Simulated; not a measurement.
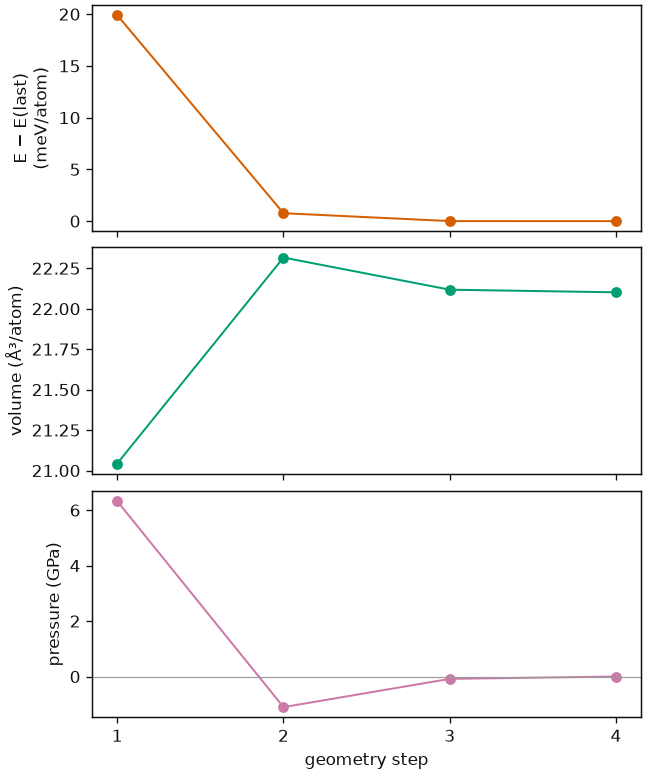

History of a geometry optimisation. Mo (Fd-3m, 2 atoms in the cell); DFT, PBEsol, plane waves (420 eV) with PAW, scalar-relativistic; 10×10×10 k-mesh, Fermi–Dirac smearing of 0.1 eV. Atoms and cell relax. A closing SCF on a freshly chosen basis isn't drawn.

The optimisation met its thresholds at geometry 4, counting the start as the first. The energy fell by about 20 meV/atom from the first step to the last. All forces vanish by symmetry, so only the cell moves. The volume grows from 21.0 to 22.1 Å³ per atom (+5 %), overshooting to 22.3 at step 2, as the pressure goes from 6.3 GPa to about 0 GPa.

The PBEsol relaxation behind this (2 atoms in its input) took 2.3 s of wall time on 2 threads of Intel Xeon 6975P-C (Granite Rapids). The host was shared, and the program was a development build.
